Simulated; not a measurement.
```
Mg O
1.0
     2.64941    0.00000    0.00000
     0.00000    2.64941    0.00000
     0.00000    0.00000    2.64941
Mg O
1 1
Direct
  0.00000 0.00000 0.00000
  0.50000 0.50000 0.50000
```

Space group Pm-3m; a generated structure, not necessarily the stable one; changed on purpose from its base cell (volume × 1.03); computed pressure about −4 GPa in this cell.

The calculation used DFT r2SCAN, scalar-relativistic, plane waves, PAW.

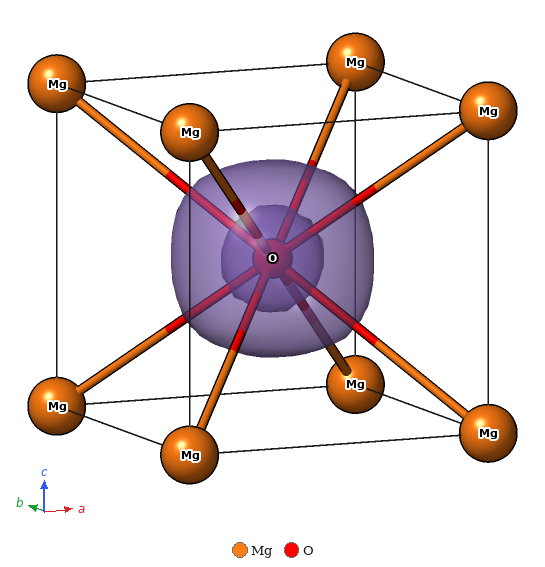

MgO. Isosurface of the ELF at 0.75 (purple), seen slightly off an axis. Core shells and regions of very low density are left out. Sticks mark near contacts.

In a PAW calculation such maps are meaningful between the atoms, not at the nuclei.

Question: Identify the bonds, lone pairs and shells in this picture.

Answer: At this value the surface marks out one region wrapped around O (its valence shell), counted in one cell of 2 atoms. Any copies at cell faces, edges or corners count once.

Values along some short contacts:
Mg–O (2.29 Å): the ELF peaks at about 0.85 in the valence shell of O, 0.6 Å from its nucleus, and is about 0.35 at the midpoint: a largely ionic contact.

Run time: the r2SCAN single point behind this (2 atoms in its input) took 1.7 s of wall time on one thread of Intel Xeon 6975P-C (Granite Rapids), with a peak memory of 0.34 GiB. Launch command: `dft run input.yaml --threads 1 --pin off --max-ram 2560MiB --backend cpu --events-out ev --progress --plain --runs-dir out`. The host was shared with other jobs. The program was a development build.
